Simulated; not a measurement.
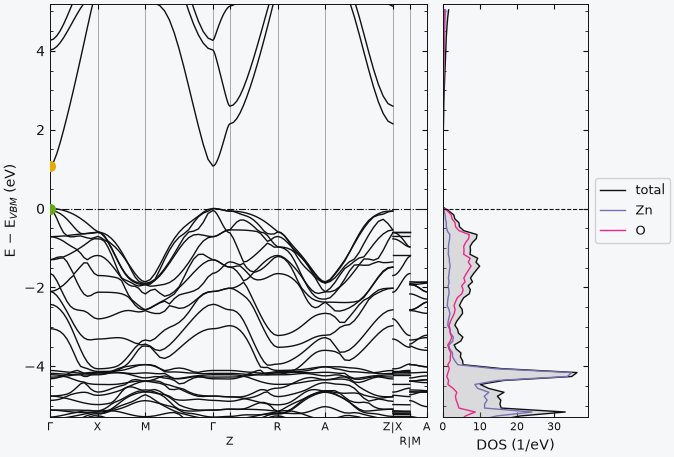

What does this figure show?

Band structure and density of states of MgZn3O4, space group P-4m2, 8 atoms in the cell. Level of theory: DFT PBEsol, scalar-relativistic, plane waves, PAW, no spin polarisation, 8×8×4 k mesh, Gaussian smearing of 0.02 eV. Energies are counted from the top of the valence band. The partial curves are projected on Löwdin-orthogonalised atomic shells.

The material is gapped. The gap along this path is 1.08 eV and direct: both edges lie at Γ. Two bands meet at the valence-band top at Γ: it is doubly degenerate (spin aside). The next level lies only 0.05 eV lower. The direct gaps are 2.21 eV at Z and 1.08 eV at Γ. By projected weight, the top eV of the valence band is O (80 %) and Zn (20 %).

The structure is an invented one, so it need not be a known or stable phase. The cell is at −5 GPa in this functional.

Cost: the PBEsol single point behind this (8 atoms in its input) took 1.7 min on one thread of Intel Xeon 6975P-C (Granite Rapids), with a peak memory of 0.69 GiB. The host was shared, and the program was a development build.
